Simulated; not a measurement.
**Run report: Si24O47 (charge −1), single-point calculation (part 2 of 2)**

The same run, continued: Si24O47 (defect cell, 71 atoms in the cell, total charge −1); DFT, HSE06, PAW, plane waves; cutoff 420 eV, 1×1×1 k-mesh, Fermi–Dirac smearing of 0.01 eV.

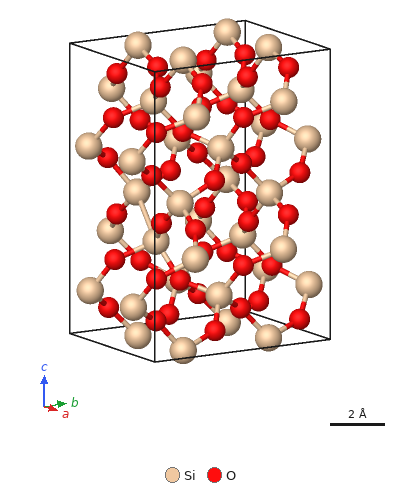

**Figure 1.** The structure (ball-and-stick view of the cell of the calculation, seen slightly off an axis).

Output, continued:
```
--- Per-component energies (eV) ---
  E_band       = -2356.343641
  E_kinetic    = 9526.970701
  E_local      = -23586.190462  (includes V_loc(G=0)·N_el)
  E_nonlocal   = 2768.547536
  E_hartree    = 8528.553899
  E_xc         = -3888.392287
  E_vxc        = -4472.538395  (∫ρ·V_xc dr)
  E_exx        = -1085.038872  (= α·E_x^exact, valence–valence)
  E_paw        = -19660.889271  (= ΣΔE_a)
  E_vpaw       = -1480.285540  (= ΣTr[D̂ρ^β])
  E_aug_tail   = 0.121003  (compensation charges beyond the density's cutoff)
  E_ewald      = -14608.551587
  E_core_change = -2.671806  (= ΣΔE_core)
  E_smearing   = -0.000000  (= −TS)
  E_closure    = 0.000003  (closes the sum)
  E_deformation_potential = -11.570800  (in the stress; not in F)
  Σ components = -42007.541142   (vs F -42007.541142, Δ=-7.28e-12)
--- Forces (eV/Å), atoms counted from 1 ---
  atom   1  Si     0.01416299     0.03993659     0.06020674
  atom   2  Si    -0.06787269    -0.01411122    -0.00210764
  atom   3  Si    -0.03443532     0.01470066     0.00473864
  atom   4  Si    -0.01795632    -0.00791273    -0.00573602
  atom   5  Si    -0.00487568     0.00280843    -0.00760232
  atom   6  Si    -0.00685326     0.00411917    -0.00130623
  atom   7  Si    -0.03837777    -0.08876074     0.02754621
  atom   8  Si     0.01245842    -0.00517803     0.00755853
  atom   9  Si     0.03829927    -0.02218758     0.03200077
  atom  10  Si     0.00849613    -0.01786184    -0.00462716
  atom  11  Si     0.00715097    -0.01589957    -0.01465601
  atom  12  Si     0.00277382     0.00264857    -0.00711880
  atom  13  Si     0.20157125    -0.20445698    -0.09911425
  atom  14  Si     0.00972969    -0.01203960     0.01670748
  atom  15  Si    -0.00733083    -0.01602320    -0.00123900
  atom  16  Si    -0.00036612    -0.01878643    -0.00635952
  atom  17  Si    -0.00151840    -0.00757959    -0.00398685
  atom  18  Si    -0.28753845     0.02159108     0.12248422
  atom  19  Si     0.00561417     0.00237770     0.00278728
  atom  20  Si     0.01075933     0.02203199     0.00795677
  atom  21  Si     0.01306312     0.01319128     0.00865480
  atom  22  Si    -0.03430141     0.00257134    -0.04202490
  atom  23  Si     0.01668659     0.03776839     0.00340042
  atom  24  Si     0.00544027     0.04216260    -0.00164866
  atom  25  O      0.20887808     0.06988544    -0.09033883
  atom  26  O      0.34290919    -0.10410953    -0.05533108
  atom  27  O      0.21717500     0.02371158    -0.11105708
  atom  28  O      0.17858895     0.04275484    -0.09553989
  atom  29  O      0.18812251    -0.00805961    -0.11149692
  atom  30  O      0.20296596     0.00717432    -0.07877896
  atom  31  O      0.19356146     0.02207422    -0.14004616
  atom  32  O      0.19945567     0.00619686    -0.11208384
  atom  33  O     -0.18244752     0.03326202    -0.25418748
  atom  34  O     -0.12170176     0.19890731    -0.10857831
  atom  35  O     -0.12476616     0.17889279    -0.12307250
  atom  36  O     -0.07228183     0.18002827    -0.12165336
  atom  37  O     -0.16854024     0.17352484    -0.11223460
  atom  38  O     -0.09593983     0.17789996    -0.13117549
  atom  39  O     -0.09099918     0.18899537    -0.12016101
  atom  40  O     -0.08027512     0.19383184    -0.14689240
  atom  41  O     -0.08757487    -0.20491619    -0.11359740
  atom  42  O     -0.07172485    -0.22780541    -0.10710004
  atom  43  O     -0.09285470    -0.17280682    -0.11046532
  atom  44  O     -0.02142473    -0.14714633    -0.03041309
  atom  45  O     -0.08097498    -0.20566192    -0.08582113
  atom  46  O     -0.10970405    -0.20224065    -0.11096614
  atom  47  O     -0.10069618    -0.21227666    -0.13965731
  atom  48  O     -0.14071068     0.13625177    -0.04799613
  atom  49  O     -0.08667365     0.19062097     0.09794257
  atom  50  O     -0.09344204     0.18344161     0.11288016
  atom  51  O     -0.10067511     0.17495014     0.10464288
  atom  52  O      0.14127419     0.15307148     0.09940057
  atom  53  O     -0.08979276     0.19144387     0.09196975
  atom  54  O     -0.08600006     0.18946888     0.11590974
  atom  55  O     -0.10410944     0.18390411     0.12673274
  atom  56  O      0.21484538    -0.00303683     0.09405884
  atom  57  O      0.18887442    -0.01016600     0.14962778
  atom  58  O      0.19658432    -0.00684264     0.16578239
  atom  59  O      0.19584635    -0.01609012     0.14299528
  atom  60  O      0.20552015     0.26377894     0.02070259
  atom  61  O      0.21499476    -0.00447628     0.13377838
  atom  62  O      0.21523954    -0.00975254     0.12015564
  atom  63  O      0.20303842    -0.01068204     0.11700313
  atom  64  O     -0.11246046    -0.17238064     0.11651980
  atom  65  O     -0.19656620    -0.10061175     0.14221099
  atom  66  O     -0.13164683    -0.19862121     0.06422034
  atom  67  O     -0.11182662    -0.15914878     0.08273871
  atom  68  O     -0.13632720    -0.22943430     0.12195928
  atom  69  O     -0.24302869    -0.16561842     0.09121419
  atom  70  O     -0.09907284    -0.18242480     0.14064558
  atom  71  O     -0.11844384    -0.18489385     0.10905918
  max |Σ_I F_I| component: 2.83e-5 eV/Å
--- Charged-cell corrections in eV (Makov–Payne, q = -1.000 e, ε = 4.500) ---
  F (periodic)     = -42007.541142  (uncorrected; the corrections below are reported, never added to it)
  E_corr1          = +0.465349  (monopole, q²α_M/2εL)
  F Makov-Payne    = -42007.075793  (F + E_corr1; no measured alignment; for a localised charge, not one spread in a band: unchecked)
--- Band table (eV) ---
  k-point 0 ↑: bands = ["-19.8364", "-19.6852", "-19.6460", "-19.5900", "-19.4976", "-19.4059", "-19.3512", "-19.2404", "-19.1272", "-19.0933", ... 51 levels left out ..., "-6.1487", "-6.0205", "-5.8022", "-5.6602", "-5.5973", "-5.5359", "-5.2938", "-5.1649", "-5.0687", "-4.9360", "-4.7421", "-4.7336", "-4.6975", "-4.6592", "-4.6402", "-4.5802", "-4.5708", "-4.5114", "-4.4895", "-4.4246", "-4.3986", "-4.3687", "-4.2939", "-4.2189", "-4.1926", "-4.1215", "-4.0505", "-4.0017", "-3.9230",
      "-3.8488", "-3.7272", "-3.4871", "-3.4220", "-2.5076", "-2.4522", "-2.4311", "-2.3982", "-2.3680", "-2.3415", "-2.2969", "-2.2332", "-2.1983", "-2.1830", "-2.0988", "-2.0848", "-2.0219", "-1.9992", "-1.9954", "-1.9450", "-1.9129", "-1.8648", "-1.8099", "-1.7581", "-1.7409", "-1.7194", "-1.6183", "-1.5852", "-1.5327", "-1.4906", "-1.4730", "-1.4520", "-1.3705", "-1.3460", "-1.2871", "-1.2463", "-1.2288", "-1.2101", "-1.1793", "-1.1633",
      "-1.1270", "-1.0939", "-1.0507", "-0.9955", "-0.9012", "-0.8544", "-0.7941", "-0.7790", "-0.7488", "-0.7229", "-0.6970", "-0.6664", "-0.6301", "-0.6117", "-0.5974", "-0.5578", "-0.5225", "-0.4700", "-0.4567", "-0.3709", "-0.3531", "-0.3240", "-0.3097", "-0.2690", "-0.2591", "-0.2151", "-0.1752", "-0.1427", "-0.1146", "-0.0750", "-0.0516", "-0.0127", "0.0240", "0.0509", "0.0933", "0.1426", "0.1643", "0.1896", "0.2454", "0.2624",
      "0.3265", "0.3408", "0.3910", "0.4371", "0.4961", "0.5359", "0.5573", "0.5718", "0.6200", "0.6710", "0.7199", "0.7329", "0.7821", "0.8167", "0.8975", "0.9707", "1.1057", "1.1160", "2.1571", "6.7974", "9.2411", "9.8441", "10.0999", "10.2879", "10.4238", "10.7554", "11.0543", "11.2419", "11.4839", "11.5571", "11.6597", "11.8099", "11.8616", "11.9116", "11.9583", "12.0075", "12.0393", "12.1204", "12.1453", "12.1778",
      "12.2280", "12.2677", "12.3162", "12.3691", "12.4112", "12.4549", "12.5562", "12.5764", "12.6527", "12.6920", "12.7182", "12.7788", "12.8319", "12.8742", "12.9131", "12.9522", "12.9969", "13.0388", "13.0946", "13.1702", "13.1975", "13.2623", "13.3085", "13.3344", "13.4093", "13.4716", "13.5549", "13.5892", "13.6630", "13.7034", "13.7516", "13.8065", "13.8537", "13.9346", "13.9625", "14.0332", "14.0984", "14.1597", "14.2287", "14.3362",
      "14.3845", "14.4542", "14.5251", "14.6016", "14.6508", "14.7092", "14.7888", "14.8017", "14.8540", "14.9569", "14.9645"]
  k-point 0 ↓: bands = ["-19.8350", "-19.6835", "-19.6442", "-19.5877", "-19.4959", "-19.4041", "-19.3484", "-19.2364", "-19.1242", "-19.0887", ... 51 levels left out ..., "-6.1442", "-6.0059", "-5.7869", "-5.6400", "-5.5885", "-5.5218", "-5.2776", "-5.1519", "-5.0535", "-4.9258", "-4.7406", "-4.7317", "-4.6957", "-4.6553", "-4.6375", "-4.5783", "-4.5678", "-4.5085", "-4.4870", "-4.4217", "-4.3965", "-4.3657", "-4.2866", "-4.2152", "-4.1869", "-4.1181", "-4.0462", "-3.9993", "-3.9118",
      "-3.8358", "-3.6420", "-3.4473", "-3.3782", "-2.5020", "-2.4447", "-2.4131", "-2.3869", "-2.3630", "-2.3195", "-2.2708", "-2.2214", "-2.1883", "-2.1659", "-2.0926", "-2.0623", "-2.0146", "-1.9921", "-1.9616", "-1.9345", "-1.8998", "-1.8547", "-1.8053", "-1.7487", "-1.7338", "-1.7078", "-1.6090", "-1.5745", "-1.5146", "-1.4806", "-1.4630", "-1.4324", "-1.3558", "-1.3346", "-1.2806", "-1.2332", "-1.2237", "-1.1964", "-1.1699", "-1.1497",
      "-1.1138", "-1.0811", "-1.0356", "-0.9858", "-0.8792", "-0.8410", "-0.7883", "-0.7639", "-0.7371", "-0.7117", "-0.6899", "-0.6483", "-0.6195", "-0.6024", "-0.5874", "-0.5458", "-0.5113", "-0.4588", "-0.4390", "-0.3571", "-0.3439", "-0.3189", "-0.3020", "-0.2614", "-0.2481", "-0.1998", "-0.1700", "-0.1353", "-0.0981", "-0.0669", "-0.0328", "0.0006", "0.0449", "0.0668", "0.1132", "0.1547", "0.1734", "0.2085", "0.2611", "0.2822",
      "0.3371", "0.3514", "0.4201", "0.4492", "0.5019", "0.5465", "0.5662", "0.5896", "0.6322", "0.6916", "0.7302", "0.7389", "0.7950", "0.8265", "0.9525", "0.9969", "1.1410", "1.1534", "2.6218", "9.0195", "9.3535", "9.9733", "10.2600", "10.3829", "10.4903", "10.7852", "11.1390", "11.3049", "11.5492", "11.5985", "11.7067", "11.8429", "11.8814", "11.9466", "11.9980", "12.0182", "12.0721", "12.1472", "12.1624", "12.1893",
      "12.2453", "12.3002", "12.3487", "12.4066", "12.4374", "12.4959", "12.5793", "12.6160", "12.6754", "12.7032", "12.7262", "12.7967", "12.8453", "12.8866", "12.9471", "12.9801", "13.0291", "13.0678", "13.1296", "13.1966", "13.2258", "13.2732", "13.3205", "13.3559", "13.4311", "13.5040", "13.5617", "13.6149", "13.6863", "13.7235", "13.7930", "13.8248", "13.8872", "13.9654", "13.9904", "14.0439", "14.1174", "14.1918", "14.2616", "14.3514",
      "14.4225", "14.5184", "14.5794", "14.6238", "14.6640", "14.7368", "14.8018", "14.8217", "14.8927", "14.9683", "14.9899"]
--- Löwdin populations: 71 sites ---
  site symbol       q [e]    m [muB]
     0     Si      2.1678     0.0003
     1     Si      2.1715     0.0008
     2     Si      2.1524     0.0023
     3     Si      2.1690     0.0030
     4     Si      2.1505     0.0005
     5     Si      2.1513     0.0003
     6     Si      2.1765     0.0049
     7     Si      2.1562     0.0006
     8     Si      2.1667     0.0042
     9     Si      2.1508     0.0009
    10     Si      2.1535     0.0004
    11     Si      2.1518     0.0006
    12     Si      2.8838     0.4450
    13     Si      2.1537     0.0003
    14     Si      2.1513     0.0009
    15     Si      2.1526     0.0001
    16     Si      2.1516     0.0006
    17     Si      2.7989     0.2996
    18     Si      2.1529     0.0001
    19     Si      2.1503     0.0015
    20     Si      2.1527     0.0003
    21     Si      2.1689     0.0022
    22     Si      2.1527     0.0001
    23     Si      2.1507     0.0009
    24      O      6.8228     0.0003
    25      O      6.8145     0.0675
    26      O      6.8233     0.0001
    27      O      6.8253     0.0006
    28      O      6.8184     0.0001
    29      O      6.8232     0.0002
    30      O      6.8246    -0.0001
    31      O      6.8203     0.0003
    32      O      6.8179     0.0069
    33      O      6.8231     0.0005
    34      O      6.8174     0.0028
    35      O      6.8246    -0.0001
    36      O      6.8248    -0.0000
    37      O      6.8227     0.0003
    38      O      6.8221     0.0003
    39      O      6.8223     0.0002
    40      O      6.8199     0.0002
    41      O      6.8211     0.0001
    42      O      6.8226    -0.0000
    43      O      6.8256     0.0001
    44      O      6.8225     0.0001
    45      O      6.8193     0.0002
    46      O      6.8209     0.0000
    47      O      6.8188     0.0005
    48      O      6.8221     0.0003
    49      O      6.8223     0.0001
    50      O      6.8221     0.0001
    51      O      6.8180     0.0076
    52      O      6.8229     0.0000
    53      O      6.8192     0.0014
    54      O      6.8228     0.0000
    55      O      6.8244     0.0001
    56      O      6.8218     0.0000
    57      O      6.8241     0.0001
    58      O      6.8259     0.0006
    59      O      6.8262     0.0687
    60      O      6.8194     0.0006
    61      O      6.8219     0.0002
    62      O      6.8232     0.0000
    63      O      6.8218     0.0008
    64      O      6.8165     0.0016
    65      O      6.8205    -0.0002
    66      O      6.8176     0.0015
    67      O      6.8216     0.0040
    68      O      6.8221     0.0001
    69      O      6.8235     0.0000
    70      O      6.8191     0.0000
  spilling = 0.013838 (of n_electrons = 379.000000)
```

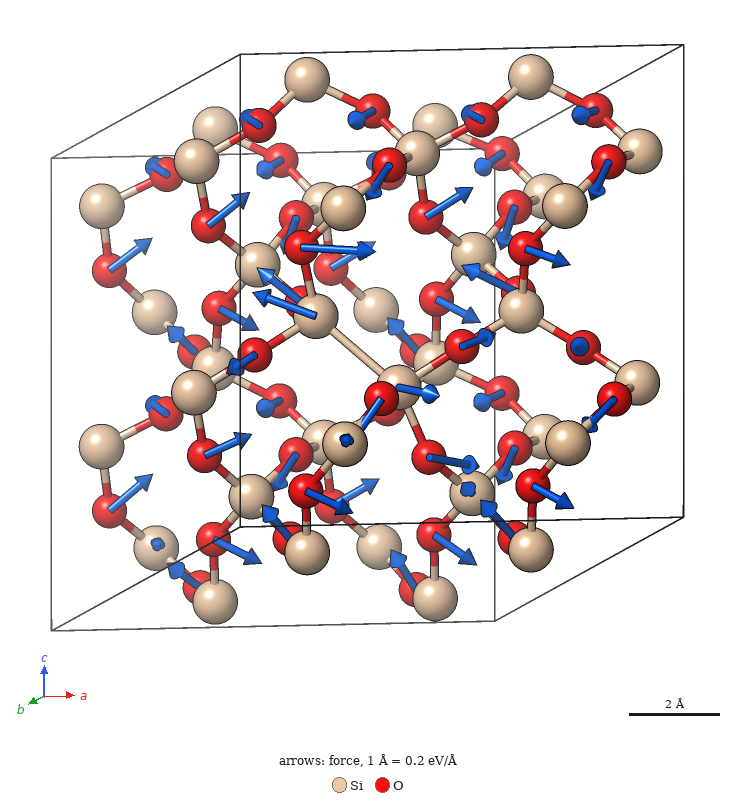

**Figure 2.** Forces on the atoms as blue arrows (ball-and-stick view of the cell of the calculation, seen at an oblique angle); the smallest are left out. The largest act on O26 (0.36 eV/Å); O60 (0.34 eV/Å); O33 (0.31 eV/Å); Si18 (0.31 eV/Å), among others. Atoms are counted from 1 in the order of the input and aren't labelled in the picture. 

Summary:

| quantity | value |
| --- | --- |
| outcome | converged |
| electrons treated | 379 |
| free energy | −42007.5411 eV |
| Fermi energy | 7.908 eV |
| net moment of the cell | 1.00 μB |
| largest force (length of the vector) | 0.363 eV/Å |
| wall time | 9.9 min (CPU time 75 min) |
| peak memory | 4.7 GiB |

Warnings of the run: no lower state was ruled out. The k-point mesh may be coarse for a cell of this size, so the results may not be converged.
